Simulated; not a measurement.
Cs$_{2}$LiFeC$_{6}$N$_{6}$, 64 atoms, a = 10.57 Å, b = 10.57 Å, c = 10.57 Å, α = 90.00°, β = 90.00°, γ = 90.00°.

Space group Fm-3m; spin-polarised.

The calculation used DFT, PBE, plane-wave PAW, default files, scalar-relativistic, frozen cores not responding.

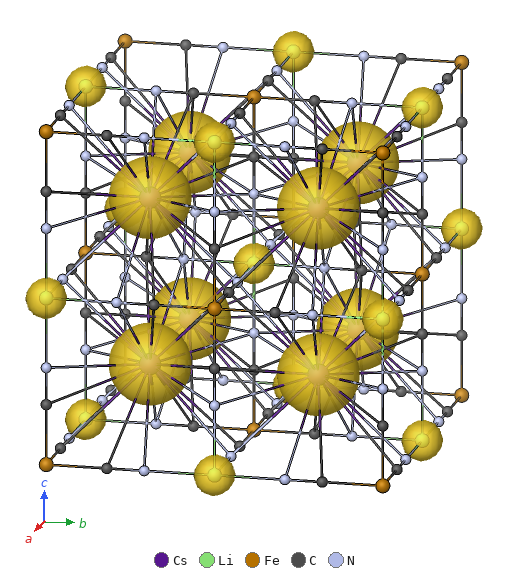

Cs$_{2}$LiFeC$_{6}$N$_{6}$. Isosurface of the valence pseudo-density at 0.3 e/Å³ (yellow), seen slightly off an axis. Sticks mark near contacts.

Core electrons are frozen (PAW), and the valence fields are smoothed inside the atomic spheres.

**What does this surface tell about the bonding?**

At this value the density breaks into separate islands; it holds about 80 % of the electrons treated as valence (semicore included). It bridges the shortest C–N (1.17 Å) and Fe–C (1.90 Å) contacts, where the density stays above the isovalue. It is pinched off along the shortest Li–N (2.21 Å) and Cs–N (3.76 Å) contacts. On the grid the lowest density along these lines, outside the cores, is 3.4 e/Å³ (C–N, 1.17 Å), 0.84 e/Å³ (Fe–C, 1.90 Å), 0.14 e/Å³ (Li–N, 2.21 Å) and 0.03 e/Å³ (Cs–N, 3.76 Å).

**Which magnetic arrangement did the calculation end in?**

Parallel moments, as they must be, since the calculation's own cell holds one magnetic site; site moments Fe: +0.8 μB (×4) in one cell of 64 atoms.

Time and hardware: the run behind this (16 atoms in its input) took 74 s of wall time on one thread of Arm Neoverse V2. Launch command: `dft run input.yaml --threads 1 --pin off --max-ram 3072MiB --backend cpu --events-out ev --progress --plain --runs-dir out`. The host was shared, and the program was a development build.
